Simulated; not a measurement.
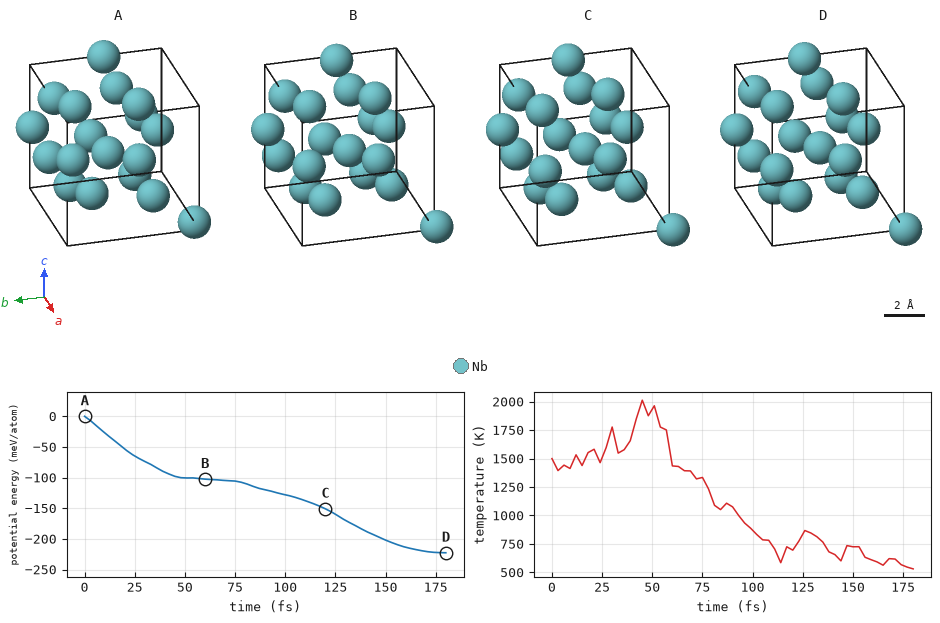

First-principles dynamics of a 16-atom cell of Nb, 180 fs long. It starts from the last geometry of an earlier run, with fresh velocities. Frames (A at 0 fs, B at 60 fs, C at 120 fs, D at 180 fs) and the history of the run. Style: spheres-only. Shown: the simulation cell, from a free direction.

The calculation used an electronic-structure code, DFT r2SCAN-D3(BJ), scalar-relativistic, plane waves, PAW. Run with plane-wave cutoff 500 eV; k-point mesh 2 × 2 × 2; Fermi-Dirac smearing 0.17 eV; volume 1.15 times that of the reference cell; Langevin thermostat (NVT); set temperature 1600 K, then to 300 K over 45 steps, then to 300 K over 15 steps; time step 3 fs; friction 0.02 per fs.

Describe the run.

Answer. Under the programmed temperature the kinetic temperature goes from 1468 K (first eighth) to 577 K (last eighth), with a peak of 2013 K. That is well off the final set point of 300 K. The potential energy in the second half lies on average 176 meV per atom below the first frame. Root-mean-square distances from the starting positions over the second half, with the common drift of all atoms taken out: Nb 0.39 Å. The run lasts only 180 fs, too short to tell vibration from diffusion.

Limits of the set-up: the k-point mesh may be coarse for a cell with partly filled bands.

Cost: 32 min on 4 threads of Arm Neoverse N1, on a shared host, peak memory 2.2 GiB.
